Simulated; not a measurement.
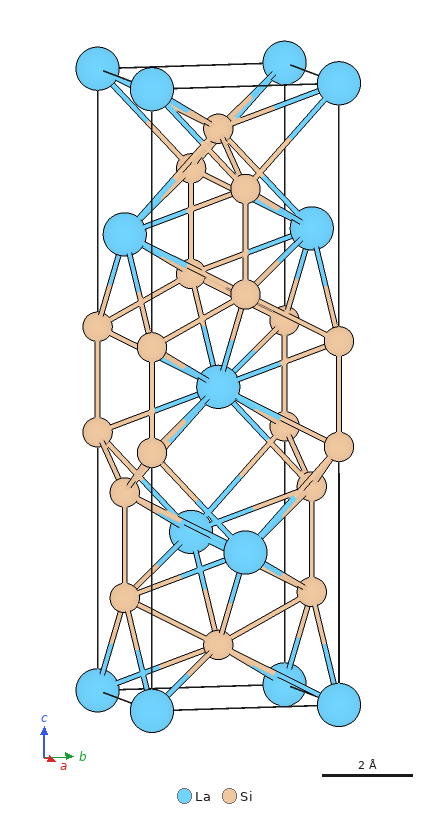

Structure drawing (ball-and-stick), viewed slightly off an axis. The parallelepiped is the conventional unit cell. Cell: a = 4.33 Å, b = 4.33 Å, c = 13.91 Å, α = 90.00°, β = 90.00°, γ = 90.00°.

Provenance: a structure type known for this compound. Earlier steps of the study may have refined or changed the cell and positions. A calculation with the program used it as input.

Question: What is this?

Answer: Formula: LaSi2. The symmetry is that of I4_1/amd (No. 141), on a body-centred tetragonal lattice. Cell content 4 La, 8 Si; Z = 4. Each La has twelve Si at about 3.2 to 3.3 Å. The Si atoms are each bonded to six La and three Si (about 3.2 to 3.3 Å to La, 2.4 Å to Si). The bonds build a three-dimensional framework.

All computed values are from the program, DFT PBE, scalar-relativistic, plane waves, PAW. Settings: an energy cutoff of 420 eV, k-points about 0.21 Å⁻¹ apart, Gaussian smearing of 0.05 eV, no spin polarisation.

Question: Is it conducting or gapped at this level?

Answer: A metal: bands cross the Fermi level.

Question: List the Bader charges.

Answer: La +1.33 e; Si -0.67 e.

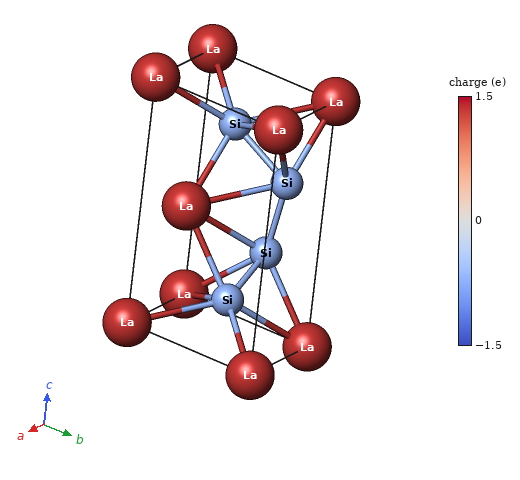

The atoms coloured by those charges. The run's cell of 6 atoms is drawn in a reduced setting, so axes and origin can differ from the first picture.

Question: Do the forces and the stress vanish for this geometry?

Answer: Yes. All forces vanish to within 0.01 eV/Å. The pressure is 0.0 GPa, close to zero.

Run time: the PBE single point behind this (6 atoms in its input) took 42 s (wall time) on 4 threads of Intel Xeon Platinum 8488C (Sapphire Rapids), with a peak memory of 1.2 GiB. Command: `dft run input.yaml --threads 4 --pin off --max-ram 8192MiB --backend cpu --events-out ev --progress --plain --runs-dir out`. The host was shared with other jobs. The program was a development build.
